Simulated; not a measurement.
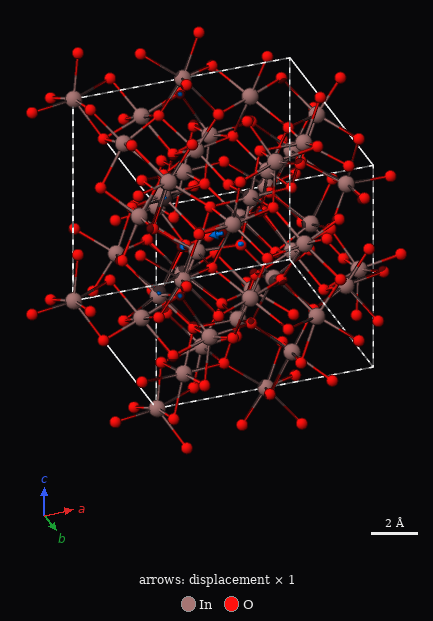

A relaxation of a defect cell of composition In31O49 (cell charge +3). The starting structure is drawn faded, the final one solid; blue arrows show the displacements, at their true length.

A ball-and-stick model of the cell of the calculation (origin shifted), seen from a free direction.

Computed with DFT, PBEsol, PAW, plane waves. Set-up: plane-wave cutoff 420 eV; k-point mesh 1 × 1 × 1; mesh shifted by (0.25, 0.25, 0.25); collinear spin; atoms relaxed in a fixed cell; force threshold 0.03 eV/Å; at most 80 steps.

Question: Atoms of which element are displaced furthest, and by how much?

Answer: Oxygen: up to 0.70 Å, against 0.22 Å for indium.

Question: Describe the change and its energy.

Answer: The largest move is that of an O atom, 0.70 Å along −a. By element the largest moves are O 0.70 Å, In 0.22 Å. The cell stays as it was. Some distances before and after: O–O 2.140 → 1.337 Å, In–O 2.182 → 2.606 Å, In–O 2.234 → 2.598 Å, In–O 2.168 → 2.520 Å. New near contacts form, among them: O–O (2.13 → 1.34 Å), O–O (2.14 → 1.34 Å). Bond angles that change, for instance: In–O–In 98.9° → 112.3°, In–O–In 101.0° → 114.4°, O–In–O 100.1° → 87.5°. Over 12 geometry steps the energy falls by 3.987 eV per cell of the calculation. The largest force component goes from 1.2 to 0.015 eV/Å. The program noted that the starting moments weren't kept. The run may lie on a higher electronic state than the lowest, so the end point isn't shown to be the ground-state structure.

Limits of the set-up: the cell is charged, on a uniform background, and energies carry no finite-size correction.

The PBEsol relaxation behind this (80 atoms in its input) took 55 s of wall time on one NVIDIA GB300 GPU, with 8 threads of Arm Neoverse V2. Launch command: `dft run in.yaml --threads 8 --pin off --max-ram 118750MiB --runs-dir r --events-out ev --progress --plain --backend cuda --devices 0,`. The host was shared, and the program was a development build.
